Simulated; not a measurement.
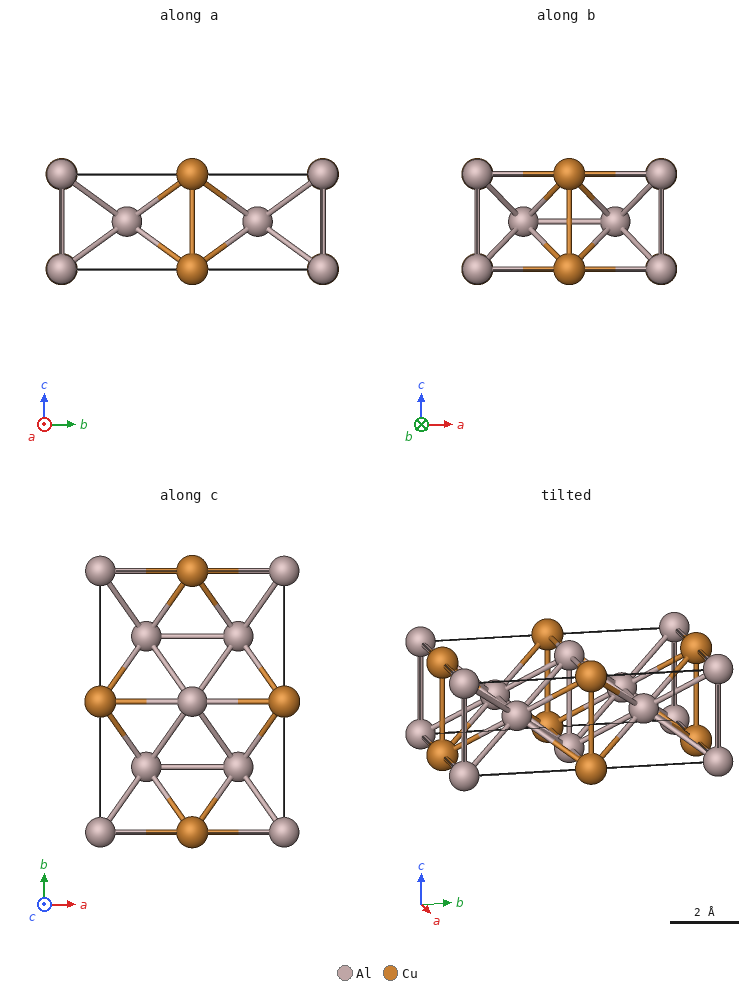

This ball-and-stick model is shown along the a axis, along the b axis, along the c axis and slightly off an axis. The frame is the conventional unit cell; atoms at its boundary are shown with their periodic copies.

Lattice parameters: a = 5.4801 Å, b = 7.7902 Å, c = 2.8337 Å, α = 90.000°, β = 90.000°, γ = 90.000°.

**From the views, write a CIF in P1 with every atom of the cell.**

```cif
data_structure
_symmetry_space_group_name_H-M 'P 1'
_symmetry_Int_Tables_number 1
_cell_length_a 5.4801
_cell_length_b 7.7902
_cell_length_c 2.8337
_cell_angle_alpha 90.000
_cell_angle_beta 90.000
_cell_angle_gamma 90.000
_cell_volume 120.97
loop_
_atom_site_label
_atom_site_type_symbol
_atom_site_fract_x
_atom_site_fract_y
_atom_site_fract_z
_atom_site_occupancy
Al1 Al 0.0000 0.0000 0.0000 1
Al2 Al 0.2500 0.2500 0.5000 1
Al3 Al 0.2500 0.7500 0.5000 1
Cu1 Cu 0.5000 0.0000 0.0000 1
Al4 Al 0.5000 0.5000 0.0000 1
Al5 Al 0.7500 0.7500 0.5000 1
Al6 Al 0.7500 0.2500 0.5000 1
Cu2 Cu 0.0000 0.5000 0.0000 1
```

The initial geometry was a structure type filled with these elements by a generator (whether the compound takes this form wasn't checked). The picture shows the end point of a geometry optimisation with DFT PBE, scalar-relativistic, plane waves, PAW.

The PBE cell relaxation behind this (4 atoms in its input) took 8.3 min of wall time on one thread of Intel Xeon at 2.5 GHz (Skylake/Cascade Lake), with a peak memory of 0.59 GiB. The command was `dft run input.yaml --threads 1 --pin off --max-ram 2560MiB --backend cpu --events-out ev --progress --plain --runs-dir out`. The host was shared, and the program was a development build.
